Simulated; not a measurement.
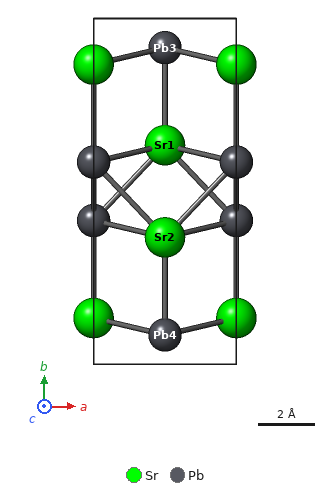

*The structure as given in the input (ball-and-stick view of the cell 2 times as large as that of the calculation, set on its symmetry axes, along the c axis; atoms are numbered from 1 in the order of the input). An atom can appear more than once, as a periodic image.*

Near neighbours in the periodic cell (some may lie outside the picture): Sr has 7 Pb at 3.50 to 3.72 Å; Pb has 2 Pb at 3.15 Å and 7 Sr at 3.50 to 3.72 Å.

Density-of-states calculation, with input and output: SrPb

The run: density-of-states calculation of SrPb (Cmcm, 4 atoms in the cell). Method and program: DFT PBE, spin-orbit coupling, plane waves, PAW.

Figures and captions count atoms from 1; the log counts them from 0 in places.

## The program's output
```
Engine: dft, x86_64-unknown-linux-gnu
Pseudopotentials: kind: paw_fr
Pseudopotential: Sr, paw_fr, valence charge 10, recommended cutoff 420 eV (normal), Sr.paw#standard-fr
Pseudopotential: Pb, paw_fr, valence charge 14, recommended cutoff 420 eV (normal), Pb.paw#standard-fr
Functional definition: PBE
  parameter kappa = 0.804
  parameter beta = 0.06672455060314922
  exchange = pbe_x(kappa = kappa, mu = beta*pi^2/3)
  correlation = pbe_c(beta = beta)
non-collinear run that drives no moment, with spin-orbit: no starting moment large enough to seed its density (crystal.atoms[].spin), no starting occupations that ask for one, no magnetisation constraint and no magnetic field, so the semilocal B_xc is pinned to zero
Crystal: 4 atoms, lattice volume = 149.673 Å³
Basis set: ecut = 420 eV, 2939 PW (Γ), exchange–correlation on 90×90×64 points (8 copies of the dense FFT grid, shifted against one another)
Bands: 58, of which v1, the nominal top of the filled ones, is band 48 counted from 1 (47 counted from 0)
Symmetry: 8 space group operations + 8 with time reversal
Magnetic group: BNS 63.458 (UNI 556), of the structure as read, at distance tolerance 5.3e-5 Å
k-points: 105 of 512
Projection manifold: j_resolved (fully-relativistic pseudo-atomic orbitals)
Non-local potential: Sr, projectors of the file, l = 0: 3, l = 1: 4, l = 2: 4
Non-local potential: Pb, projectors of the file, l = 0: 2, l = 1: 4, l = 2: 4, l = 3: 4
PAW form: soft (Blöchl's): semilocal exchange-correlation on the pseudo side does not see the compensation charge
PAW one-centre angular grid: Sr, 110 points (default); XC on 64 Gauss nodes
PAW one-centre angular grid: Pb, 590 points (default); XC on 96 Gauss nodes
Initial density: superposition of atomic densities (chi_scale 0.1, normalization cell, long waves kept (reshape's long-wave potential 0.01 eV rms))
Initial wavefunctions: pseudopotential atomic-orbital guess
Functional: x = pbe(κ = 0.804, μ = 0.2195149727645171), c = pbe(β = 0.06672455060314922)
SCF iter   1: F=—  HF=-30984.640914 eV  |F-HF|=—  |Δ(HF+E_count)|=         —  Δρ=4.29e-2  dr2=7.13e0  dr2_m=0.00e0 (ungated)  ethr=3.10e-3  |M|=0.00e0 ∫|m|=0.00e0 μB  |m|>n=0.0e0 m-floor=0.0e0 τ_xc=0.0e0  β_m=0.30  ⟨swp⟩=14.0  Hψ=20023  notcnv=0  defer=28
preconditioner: auto → Kerker (q_TF=auto, 2.257 Å⁻¹)  [metal: Δε(μ)=0.003 eV  Ē_g=11.182 eV  σ=0.050 eV  W_gap=0.03  n_scr=26 (ndim 8)  ℏωp=17.2 eV  f_vac=0.000  D(μ)=3.06/eV (n_scr^D=20)]
spin=Noncollinear: Kerker preconditioning applied to the charge; magnetization (m_x, m_y, m_z) channels mix plain (no charge-response kernel on spin).
SCF iter   2: F=—  HF=-30983.417753 eV  |F-HF|=—  |Δ(HF+E_count)|=    1.22e0  Δρ=2.99e-2  dr2=3.76e0  dr2_m=0.00e0 (ungated)  ethr=3.10e-3  |M|=0.00e0 ∫|m|=0.00e0 μB  |m|>n=0.0e0 m-floor=0.0e0 τ_xc=0.0e0  β_m=0.63  ⟨swp⟩=4.0  Hψ=5892  notcnv=0  defer=440
SCF iter   3: F=—  HF=-30982.215382 eV  |F-HF|=—  |Δ(HF+E_count)|=    1.20e0  Δρ=7.09e-3  dr2=1.29e-1  dr2_m=0.00e0 (ungated)  ethr=3.10e-3  |M|=0.00e0 ∫|m|=0.00e0 μB  |m|>n=0.0e0 m-floor=0.0e0 τ_xc=0.0e0  β_m=0.82  ⟨swp⟩=5.1  Hψ=6624  notcnv=0  defer=436
SCF iter   4: F=—  HF=-30982.191615 eV  |F-HF|=—  |Δ(HF+E_count)|=   2.38e-2  Δρ=1.75e-3  dr2=9.30e-3  dr2_m=0.00e0 (ungated)  ethr=2.69e-4  |M|=0.00e0 ∫|m|=0.00e0 μB  |m|>n=0.0e0 m-floor=0.0e0 τ_xc=0.0e0  β_m=0.91  ⟨swp⟩=4.7  Hψ=6518  notcnv=0  defer=442
SCF iter   5: F=—  HF=-30982.191279 eV  |F-HF|=—  |Δ(HF+E_count)|=   3.36e-4  Δρ=6.20e-4  dr2=1.64e-3  dr2_m=0.00e0 (ungated)  ethr=1.94e-5  |M|=0.00e0 ∫|m|=0.00e0 μB  |m|>n=0.0e0 m-floor=0.0e0 τ_xc=0.0e0  β_m=0.95  ⟨swp⟩=2.5  Hψ=4935  notcnv=0  defer=442
SCF iter   6: F=—  HF=-30982.191253 eV  |F-HF|=—  |Δ(HF+E_count)|=   2.64e-5  Δρ=1.34e-4  dr2=7.52e-5  dr2_m=0.00e0 (ungated)  ethr=3.42e-6  |M|=0.00e0 ∫|m|=0.00e0 μB  |m|>n=0.0e0 m-floor=0.0e0 τ_xc=0.0e0  β_m=0.98  ⟨swp⟩=2.2  Hψ=3774  notcnv=0  defer=442
SCF iter   7: F=—  HF=-30982.191351 eV  |F-HF|=—  |Δ(HF+E_count)|=   9.84e-5  Δρ=5.65e-5  dr2=8.85e-6  dr2_m=0.00e0 (ungated)  ethr=1.57e-7  |M|=0.00e0 ∫|m|=0.00e0 μB  |m|>n=0.0e0 m-floor=0.0e0 τ_xc=0.0e0  β_m=0.99  ⟨swp⟩=2.9  Hψ=5421  notcnv=0  defer=442
SCF iter   8: F=—  HF=-30982.191353 eV  |F-HF|=—  |Δ(HF+E_count)|=   1.68e-6  Δρ=1.46e-5  dr2=4.58e-7  dr2_m=0.00e0 (ungated)  ethr=1.84e-8  |M|=0.00e0 ∫|m|=0.00e0 μB  |m|>n=0.0e0 m-floor=0.0e0 τ_xc=0.0e0  β_m=0.99  ⟨swp⟩=3.0  Hψ=5701  notcnv=0  defer=442
SCF iter   9: F=-30982.191353 eV  HF=-30982.191353 eV  |F-HF|=3.14e-9  |Δ(HF+E_count)|=   3.01e-8  Δρ=2.85e-6  dr2=2.43e-8  dr2_m=0.00e0 (ungated)  ethr=2.08e-10  |M|=0.00e0 ∫|m|=0.00e0 μB  |m|>n=0.0e0 m-floor=0.0e0 τ_xc=0.0e0  ⟨swp⟩=24.3  Hψ=29224  notcnv=0
SCF 1 converged in 9 iterations: F = -30982.191353 eV  dr2 = 2.43e-8
  greatest PAW one-centre occupation: 0.987 electrons in one spin orbital (limit 2), on the Sr atom at site 1 (counted from 0), in its partial waves of l = 0
SCF converged after 9 iterations
Magnetization: |M| = 0.0000 μB,  M = (+0.0000, +0.0000, +0.0000) μB
Absolute magnetization: 0.0000 μB (∫|m|)
  site 0: m = (+0.0000, +0.0000, +0.0000) μB, |m| = 0.0000 μB  (R = 1.44 Å)
  site 1: m = (+0.0000, +0.0000, +0.0000) μB, |m| = 0.0000 μB  (R = 1.44 Å)
  site 2: m = (+0.0000, +0.0000, +0.0000) μB, |m| = 0.0000 μB  (R = 1.30 Å)
  site 3: m = (+0.0000, +0.0000, +0.0000) μB, |m| = 0.0000 μB  (R = 1.30 Å)
Free energy (F): -30982.191353 eV
Harris-Foulkes:  -30982.191353 eV  (|F-HF|=3.14e-9)
Internal energy: -30982.189056 eV  (E = F + TS)
E sigma→0 (E₀):  -30982.190204 eV
Entropy (-TS):   -0.002297 eV (-0.574 meV/atom)
Fermi energy:    8.196243 eV
--- Per-component energies (eV) ---
  E_band       = -344.972883
  E_kinetic    = 1072.198496
  E_local      = -3961.378264  (includes V_loc(G=0)·N_el)
  E_nonlocal   = 1104.201564
  E_hartree    = 1395.462579
  E_xc         = -785.937440
  E_vxc        = -586.957185  (∫ρ·V_xc dr)
  E_paw        = -26287.673646  (= ΣΔE_a)
  E_vpaw       = -763.963066  (= ΣTr[D̂ρ^β])
  E_aug_tail   = 0.000092  (compensation charges beyond the density's cutoff)
  E_ewald      = -3519.062437
  E_smearing   = -0.002297  (= −TS)
  E_closure    = -0.000000  (closes the sum)
  Σ components = -30982.191353   (vs F -30982.191353, Δ=0.00e0)
--- Forces (eV/Å), atoms counted from 1 ---
  atom   1  Sr     0.00000000     0.00657738     0.00000000
  atom   2  Sr     0.00000000    -0.00657738     0.00000000
  atom   3  Pb     0.00000000    -0.06008658     0.00000000
  atom   4  Pb     0.00000000     0.06008658     0.00000000
  max |Σ_I F_I| component: 0.00e0 eV/Å
--- Stress (GPa, compression-positive) ---
       -0.516001       0.000000       0.000000
        0.000000      -0.046006       0.000000
        0.000000       0.000000       0.063335
  P = ⅓ Tr σ = -0.1662 GPa (-1.662 kbar)
--- Band table (eV; the first three rows and the last of 105) ---
  k-point 0: bands = ["-27.9831", "-27.9831", "-27.9693", "-27.9693", "-10.8118", "-10.8118", "-10.7401", "-10.7401", "-9.8883", "-9.8883", "-9.8053", "-9.8053", "-9.7898", "-9.7898", "-9.7480", "-9.7480", "-9.6511", "-9.6511", "-9.5993", "-9.5993", "-9.5954", "-9.5954", "-9.5616", "-9.5616", "-7.3507", "-7.3507", "-7.3069", "-7.3069", "-7.2116", "-7.2116", "-7.1414", "-7.1414", "-7.1194", "-7.1194", "-7.1167", "-7.1167", "-1.5181", "-1.5181", "1.1851", "1.1851", "5.9347", "5.9347", "6.8657", "6.8657", "7.3192", "7.3192", "8.4213", "8.4213", "8.9116", "8.9116", "9.0775", "9.0775", "10.0041", "10.0041", "10.2818", "10.2818", "10.9101", "10.9101"]
  k-point 1: bands = ["-27.9823", "-27.9823", "-27.9696", "-27.9696", "-10.8111", "-10.8111", "-10.7452", "-10.7452", "-9.8848", "-9.8848", "-9.8180", "-9.8180", "-9.7900", "-9.7900", "-9.7653", "-9.7653", "-9.6485", "-9.6485", "-9.5966", "-9.5966", "-9.5858", "-9.5858", "-9.5570", "-9.5570", "-7.3481", "-7.3481", "-7.3033", "-7.3033", "-7.2101", "-7.2101", "-7.1440", "-7.1440", "-7.1239", "-7.1239", "-7.1129", "-7.1129", "-1.4133", "-1.4133", "1.1367", "1.1367", "5.9373", "5.9373", "6.6051", "6.6051", "6.9983", "6.9983", "8.5588", "8.5588", "9.1379", "9.1379", "9.1682", "9.1682", "9.4551", "9.4551", "9.9800", "9.9800", "10.5432", "10.5432"]
  k-point 2: bands = ["-27.9804", "-27.9804", "-27.9707", "-27.9707", "-10.8086", "-10.8086", "-10.7585", "-10.7585", "-9.8752", "-9.8752", "-9.8389", "-9.8389", "-9.8010", "-9.8010", "-9.7972", "-9.7972", "-9.6465", "-9.6465", "-9.5966", "-9.5966", "-9.5696", "-9.5696", "-9.5377", "-9.5377", "-7.3395", "-7.3395", "-7.2972", "-7.2972", "-7.2059", "-7.2059", "-7.1543", "-7.1543", "-7.1252", "-7.1252", "-7.1095", "-7.1095", "-1.1084", "-1.1084", "0.9389", "0.9389", "5.6499", "5.6499", "6.4218", "6.4218", "6.9762", "6.9762", "8.0957", "8.0957", "8.2912", "8.2912", "9.2094", "9.2094", "9.3911", "9.3911", "10.1236", "10.1236", "11.0217", "11.0217"]
  k-point 104: bands = ["-27.9749", "-27.9749", "-27.9749", "-27.9749", "-10.7951", "-10.7951", "-10.7951", "-10.7951", "-9.8740", "-9.8740", "-9.8740", "-9.8740", "-9.8190", "-9.8190", "-9.8190", "-9.8190", "-9.6161", "-9.6161", "-9.6161", "-9.6161", "-9.5339", "-9.5339", "-9.5339", "-9.5339", "-7.3050", "-7.3050", "-7.3050", "-7.3050", "-7.1868", "-7.1868", "-7.1868", "-7.1868", "-7.1152", "-7.1152", "-7.1152", "-7.1152", "0.0674", "0.0674", "0.0674", "0.0674", "4.9834", "4.9834", "4.9834", "4.9834", "7.4903", "7.4903", "7.4903", "7.4903", "9.1648", "9.1648", "9.1648", "9.1648", "10.8668", "10.8668", "10.8668", "10.8668", "10.9691", "10.9691"]
--- Löwdin populations: 4 sites ---
  site symbol       q [e]
     0     Sr      8.4865
     1     Sr      8.4865
     2     Pb     15.2130
     3     Pb     15.2130
  spilling = 0.012520 (of n_electrons = 48.000000)
```

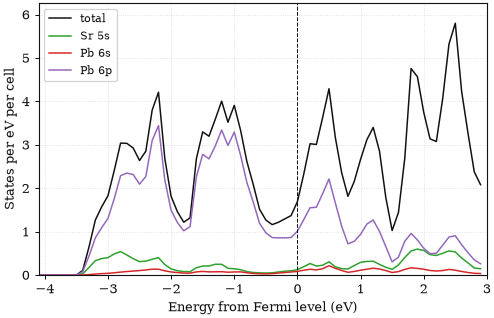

*Density of states (projected on Löwdin-orthogonalised atomic shells), with energies from the Fermi level.*

There are states at the Fermi level: a metal at this level of theory.

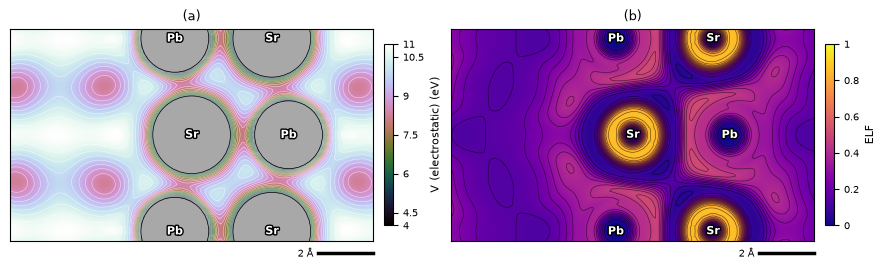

*(a) electrostatic potential energy of an electron; (b) ELF on the (101) plane of the conventional cell. Grey discs, where drawn, cover atomic cores.*

The section cuts through Sr and Pb sites. The strong features right at Sr lie inside the PAW spheres (semicore, d or f shells) and say nothing about bonding. Outside the cores the potential energy rises away from the atoms and is highest about 2.4 Å from the nearest atoms; outside the discs it spans about 7 eV, and its zero is arbitrary. Core electrons are frozen (PAW), so the fields are smoothed inside the atomic spheres.

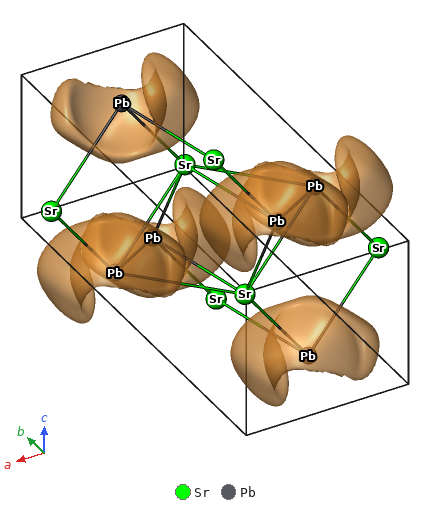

*Isosurface of the electron localisation function at 0.45 (orange), seen at an oblique angle. Only the valence region is drawn (cores and ρ < 0.01 e/Å³ removed). Sticks mark near contacts. The outline is the cell set on symmetry axes.*

Along the contacts the grid gives the following. Pb–Pb (3.15 Å): the ELF is about 0.35 at the midpoint; no localised pair between them. Sr–Pb (3.50 Å): the ELF is about 0.25 at the midpoint and 0.10 at its lowest between the atoms, as expected for ionic bonding with no shared pair.

This output came from the following input.

## Input file
```yaml
crystal:
  lattice:
    - [2.5613937781, -6.2014140087, 0.0]
    - [2.5613937781, 6.2014140087, 0.0]
    - [0.0, 0.0, 4.7113761457]
  atoms:
    - { symbol: Sr, position: [0.8666175044, 0.1333824956, 0.25] }
    - { symbol: Sr, position: [0.1333824956, 0.8666175044, 0.75] }
    - { symbol: Pb, position: [0.5845918982, 0.4154081018, 0.25] }
    - { symbol: Pb, position: [0.4154081018, 0.5845918982, 0.75] }
basis:
  ecutwfc: 420
  ecutrho_ratio: 4
kpoints:
  mp_grid: { grid: [8, 8, 8] }
hamiltonian:
  xc: pbe
scf:
  occupations: { method: gaussian, width: 0.05 }
output:
  forces: true
  stress: true
  eigenvalues: true
  populations: true
  dos: { projected: true, de: 0.02 }
  write_density: true
  write_potential: true
  elf: true
  volumetric_format: npy
magnetization:
  noncollinear: true
  spin_orbit: true
```

Command:
```bash
dft run input.yaml --threads 2 --pin off --max-ram 2662MiB --backend cpu --events-out ev --progress --plain --runs-dir out
```

## Key numbers

```tsv
quantity	value
outcome	converged
space group (tolerance 0.01 Å)	Cmcm (63)
electrons treated	48
free energy	−30982.1914 eV
Fermi energy	8.196 eV
gap on the k-point mesh	none (metallic)
net moment of the cell	0.00 μB
integrated absolute moment	0.00 μB
pressure	−0.17 GPa
largest force (length of the vector)	0.060 eV/Å
hardware	2 threads of Intel Xeon (Granite Rapids), 32 GiB of memory available, shared host
wall time	1.7 min (CPU time 3.4 min)
peak memory	1.5 GiB
```
